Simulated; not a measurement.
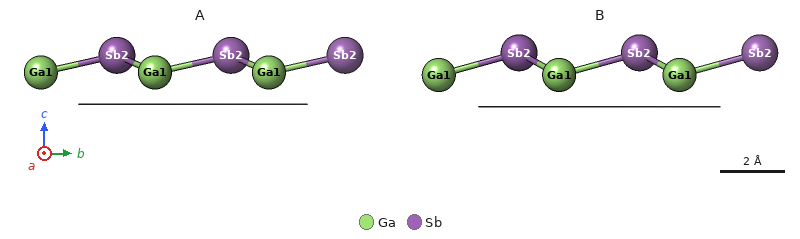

Two geometries of a slab of composition GaSb (coarse preliminary run), drawn at one scale. One is the start of a relaxation, the other its converged end. Style: ball-and-stick. Shown: the 2 × 2 repeat of the cell, outlined in the plane, without the vacuum, along the a axis.

Theory: DFT PBE, scalar-relativistic, plane waves, PAW. (plane-wave cutoff 420 eV; k-point mesh 6 × 6 × 1; occupations gaussian; smearing width 0.1 eV; no spin polarisation; cell and atoms relaxed; force threshold 0.05 eV/Å; at most 80 steps)

Q: Which geometry has the lower energy?

A: Structure B is the relaxed one. The energy falls by 0.288 eV per cell of the calculation in 4 accepted moves (6 points after the start). The largest force component goes from 0.73 to under 0.0001 eV/Å. The line search rejected the trial step at point 3 of the run, counted from 0. The SCF was repeated once at an unchanged geometry on a basis and grid sized afresh for the cell, which shifted the energy by 1.2 meV per cell of the calculation at most. The largest moves relative to the cell and the layer's centre, 0.078 Å, are those of Ga1 and Sb2. Ga1 goes along the normal (−c). By element the largest moves are Ga 0.078 Å, Sb 0.078 Å. In the plane the drawn cell goes a 8.291 → 8.751 Å (+5.6 %), b 8.291 → 8.751 Å (+5.6 %). Near-neighbour distances that change, for instance: Ga1–Sb2 2.453 → 2.621 Å. Bond angles that change, for instance: Sb2–Ga1–Sb2 115.3° → 113.2°, Ga1–Sb2–Ga1 115.3° → 113.2°. The program noted that it reset the height of the cell.

Time and hardware: a run of the PBE cell relaxation behind this (2 atoms in its input) took 13 s of wall time on 4 threads of Arm Neoverse V1, with a peak memory of 0.64 GiB. The command was `dft run input.yaml --threads 4 --pin off --max-ram 11264MiB --backend cpu --events-out ev --progress --plain --runs-dir out`. The host was shared, and the program was a development build.
